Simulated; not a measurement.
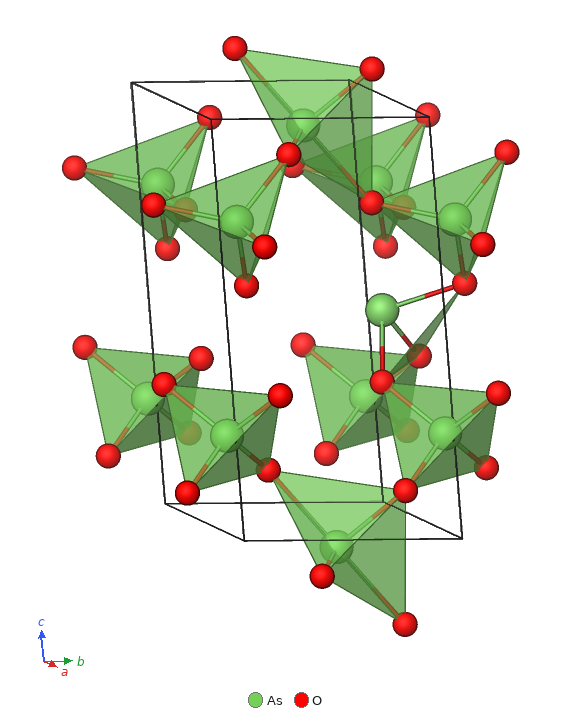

This polyhedral model is shown slightly off an axis. The edges of the simulation cell are marked. A few atoms beyond the faces are included.

Here is the input:
```yaml
crystal:
  lattice:
    - [4.8395003929, 0.0030228648, -0.0114020176]
    - [-0.6279415506, 4.8316684581, 0.003108048]
    - [-2.0238009059, -0.5260278316, 8.2012146963]
  atoms:
    - { symbol: As, position: [0.8148629868, 0.4848534379, 0.9665346436] }
    - { symbol: As, position: [0.534870365, 0.8775233184, 0.5014607418] }
    - { symbol: As, position: [0.9695347139, 0.9692400463, 0.247013544] }
    - { symbol: As, position: [0.0632372759, 0.0594672872, 0.7621381323] }
    - { symbol: O, position: [0.7877070387, 0.2092720687, 0.1481869849] }
    - { symbol: O, position: [0.0747002098, 0.7303455524, 0.121730696] }
    - { symbol: O, position: [0.1039046105, 0.3073141923, 0.9237078252] }
    - { symbol: O, position: [0.8793108979, 0.7481220609, 0.7873119689] }
    - { symbol: O, position: [0.7560119313, 0.7743208274, 0.3508324996] }
    - { symbol: O, position: [0.3056677012, 0.1104809122, 0.3709669359] }
    - { symbol: O, position: [0.8208171421, 0.1652284934, 0.588655512] }
    - { symbol: O, position: [0.3893751269, 0.063829803, 0.7314615159] }
basis:
  ecutwfc: 420
kpoints:
  mp_grid: { grid: [6, 6, 4] }
hamiltonian:
  xc: pbe
scf:
  occupations: { method: fixed }
output:
  eigenvalues: true
phonons:
  method: dfpt
  dielectric: true
  rigid_motions: translations
```
Run as:
```sh
dft run input.yaml --threads 4 --pin off --max-ram 8192MiB --backend cpu --events-out ev --progress --plain --runs-dir out
```

Method used: DFT PBE, scalar-relativistic, plane waves, PAW. It ran with a 420 eV plane-wave basis, a 6×6×4 k-point grid, no spin polarisation.

Is the electronic structure metallic or gapped?

Answer. An insulator at this level, with a gap of 3.31 eV on the k-mesh (the true edges may lie between mesh points, so the gap can be somewhat smaller).

What is the optical dielectric constant?

Answer. ε∞ averages 3.7.

It goes back to a structure type filled with these elements by a generator (whether the compound takes this form wasn't checked). Earlier steps of the study may have refined or changed the cell and positions. The program was used for an electronic-structure calculation on it.

Run time: the PBE phonon run behind this took 25 min (wall time) on 4 threads of AMD EPYC 7R43 (Zen 3), with a peak memory of 3.8 GiB. The host was shared with other jobs. The program was a development build.
